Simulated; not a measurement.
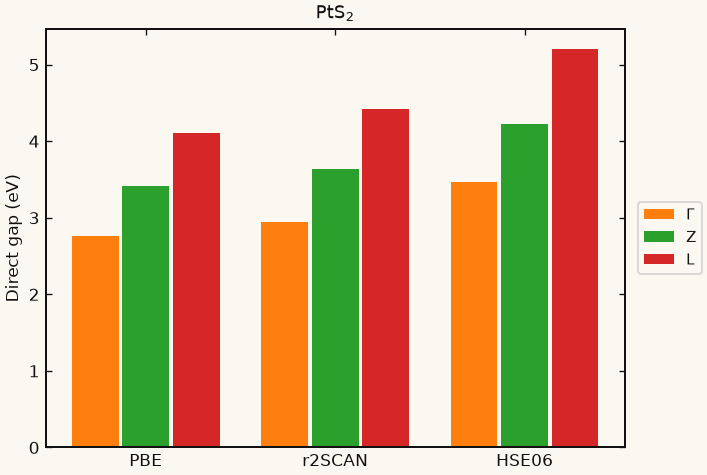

Direct gap at each named k point, by several methods on one cell of PtS2, space group P-1 (No. 2), 3 atoms in the cell, relaxed with r2SCAN+rVV10, then under −5.25 % shear xy strain; a = 5.87 Å, b = 5.90 Å, c = 5.89 Å, α = 35.65°, β = 34.11°, γ = 34.89°. All runs are without spin-orbit coupling and carry no moments. Points keep the names that they have in the unstrained cell. The names follow the standardised cell of this lattice; in reduced coordinates of the cell that was run, Z is (0.5, 0.5, 0.5) and L is (0.5, 0, 0). The smallest gap is indirect or lies off these points.

### Does HSE06 open these direct gaps by one amount over PBE?

The shifts are +0.71 eV at Γ, +0.80 eV at Z and +1.10 eV at L, and at points that aren't plotted +1.02 eV (F): over the named points that both runs hold, a spread of 0.38 eV on a mean of 0.91 eV, so one shift doesn't describe them.

### How do the methods rank at Γ?

From low to high: PBE 2.76, r2SCAN 2.94, HSE06 3.47 eV.

| method | program | Γ (eV) | Z (eV) | L (eV) |
| --- | --- | --- | --- | --- |
| PBE | unnamed code | 2.76 | 3.42 | 4.11 |
| r2SCAN | unnamed code | 2.94 | 3.64 | 4.42 |
| HSE06 | unnamed code | 3.47 | 4.22 | 5.21 |

Settings. PBE: built-in PAW set, 8×8×8 k mesh, 420 eV cutoff, Fermi-Dirac smearing of 0.02 eV. r2SCAN: built-in PAW set, 8×8×8 k mesh, 500 eV cutoff, fixed occupations. HSE06: built-in PAW set, 6×6×6 k mesh, 420 eV cutoff, fixed occupations.

Spin-orbit coupling is left out, which matters for Pt. The cell was built by a generator and needn't be a form met in nature. LDA, GGA and most meta-GGA functionals understate gaps. r2SCAN and HSE06: the PAW data sets were made with another functional. HSE06: the k mesh is thin for exact exchange. Over all k points computed the smallest gap is 0.78 eV in PBE, 0.93 eV in r2SCAN and 1.50 eV in HSE06. The names follow the standardised cell of this lattice; in reduced coordinates of the cell that was run, F is (0.5, 0, 0.5).

Wall-clock times with 3 atoms in the input: PBE single point, 3.1 s; r2SCAN single point, 7.7 s; HSE06 single point, 78 s. They ran on 4 threads (processor not recorded). Launch command: `dft run input.yaml --threads 4 --pin off --max-ram 3686MiB --backend cpu --events-out ev --progress --plain --runs-dir out`. Each time covers all that its run computed. The program was a development build.
